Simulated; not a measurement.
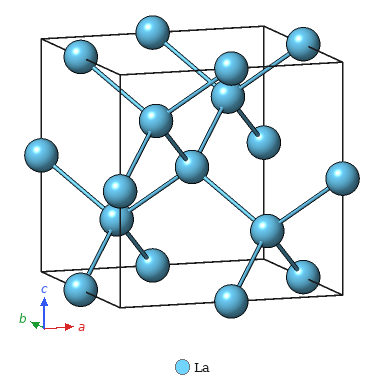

System: La, space group Fd-3m (No. 227). The picture shows the conventional cell.

Structure:
```xyz
2
Lattice="0.0000 3.3676 3.3676 3.3676 0.0000 3.3676 3.3676 3.3676 0.0000" Properties=species:S:1:pos:R:3 pbc="T T T"
La    0.8419    0.8419    0.8419
La    5.8933    5.8933    5.8933
```

One of the inputs:
```
crystal:
  lattice:
    - [0.0, 3.3221128755, 3.3221128755]
    - [3.3221128755, 0.0, 3.3221128755]
    - [3.3221128755, 3.3221128755, 0.0]
  atoms:
    - { symbol: La, position: [0.125, 0.125, 0.125] }
    - { symbol: La, position: [0.875, 0.875, 0.875] }
hamiltonian:
  xc: revpbe
  pseudopotentials:
    kind: paw
    paw:
      La: "pseudopotentials/La.paw"
basis:
  ecutwfc: 420
  fft_grid_basis: typed
kpoints:
  mp_grid: { grid: [9, 9, 9], shift: [0, 0, 0] }
magnetization:
  spin_polarized: false
scf:
  occupations: { method: fermi_dirac, width: 0.1 }
  lower_state_search: "off"
output:
  stress: true
```

Command:
```bash
dft run input.yaml --threads 2 --pin off --max-ram 5120MiB --backend cpu --events-out ev --progress --plain --runs-dir out
```

How it was computed, with an electronic-structure code: plane-wave DFT, scalar-relativistic PAW made under PBE with cores redone for the functional, no dispersion; the given relaxed cell is scaled uniformly, energy at zero smearing counts from the unscaled cell, pressure at the given Fermi-Dirac smearing is positive in compression. Level: revPBE, no spin polarisation.

- wave cutoff: 420 eV
- smearing width: 0.1 eV
- k mesh: 9×9×9

V(given) is 38.19 Å³/atom; the printed pressures vanish at a volume slightly off the minimum of the energy fit, as a finite basis (Pulay stress) and smearing make them.

Describe the result: the energy change per atom and pressure against V/V(given). The V/V(given) takes the values 0.88, 0.92, 0.96, 1.00, 1.04, 1.08, 1.12.

A third-order Birch–Murnaghan fit gives V0 = 37.95 Å³/atom, B0 = 39.8 GPa and B′ = 6.5. The energy change per atom is 83.15 meV at V/V(given) 0.88 and 56.31 meV at 1.12; the lowest computed point is at V/V(given) 1.00 (0.00 meV), in a single well. The pressure falls from 7.19 GPa at V/V(given) 0.88 to −2.83 GPa at 1.12, and changes sign near 1.00.

```tsv
V/V(given)	energy change per atom (meV)	pressure (GPa)
0.88	83.15	7.19
0.92	31.42	4.11
0.96	5.76	1.76
1.00	0.00	-0.01
1.04	9.13	-1.30
1.08	29.02	-2.21
1.12	56.31	-2.83
```

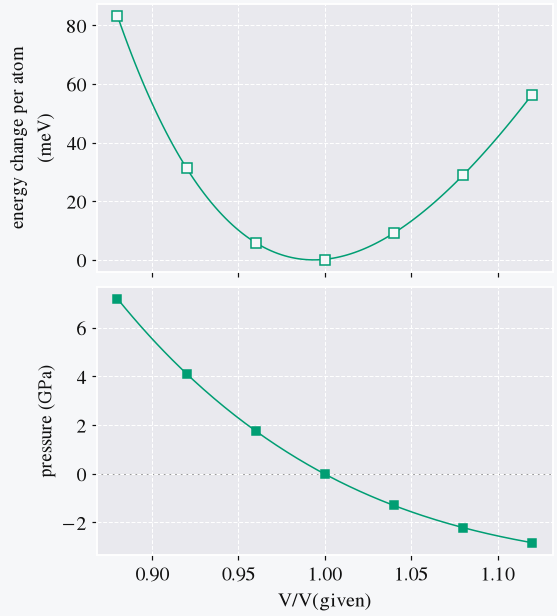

Timing: 7 timed runs behind this (revPBE equation of state; inputs of 2 atoms) took 0.64 to 0.98 s of wall time each (median 0.71 s), on 2 threads of AMD EPYC 9R45 (Zen 5). The hosts were shared, and the program was a development build.
